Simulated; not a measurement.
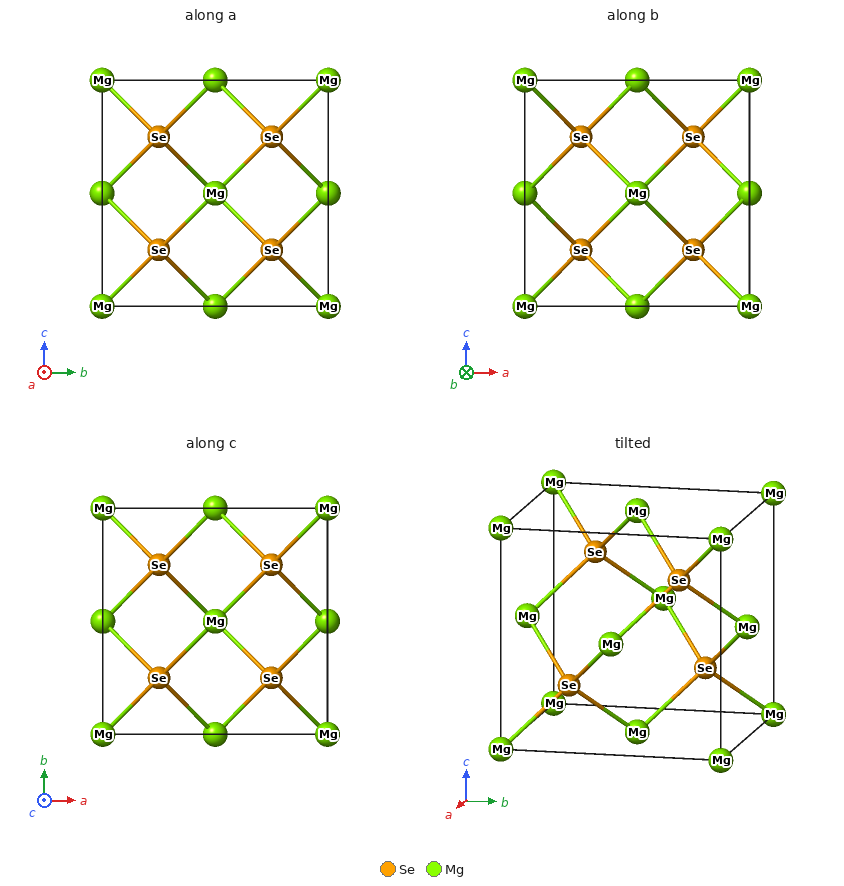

An orthographic ball-and-stick view of the structure, along the a axis, along the b axis, along the c axis and slightly off an axis. The lines enclose the drawn cell (a repeat of the simulation cell); boundary atoms appear with their images.

Lattice parameters: a = 5.905 Å, b = 5.947 Å, c = 5.947 Å, α = 90.00°, β = 90.00°, γ = 90.00°. Put a along x and b in the xy plane.

### Reconstruct the structure as a POSCAR file.

```
Se Mg
1.0
     5.905    0.000    0.000
     0.000    5.947    0.000
     0.000    0.000    5.947
Se Mg
4 4
Direct
  0.2500 0.7500 0.2500
  0.7500 0.7500 0.7500
  0.7500 0.2500 0.2500
  0.2500 0.2500 0.7500
  0.5000 0.5000 0.0000
  0.0000 0.5000 0.5000
  0.0000 0.0000 0.0000
  0.5000 0.0000 0.5000
```

The initial geometry was a structure type filled with these elements by a generator (whether the compound takes this form wasn't checked). The cell was then strained or its atoms displaced on purpose. It was run through an electronic-structure code as a DFT input.

The HSE06 single point behind this (2 atoms in its input) needed 33 s of wall time on 4 threads (processor not recorded). The program was a development build.
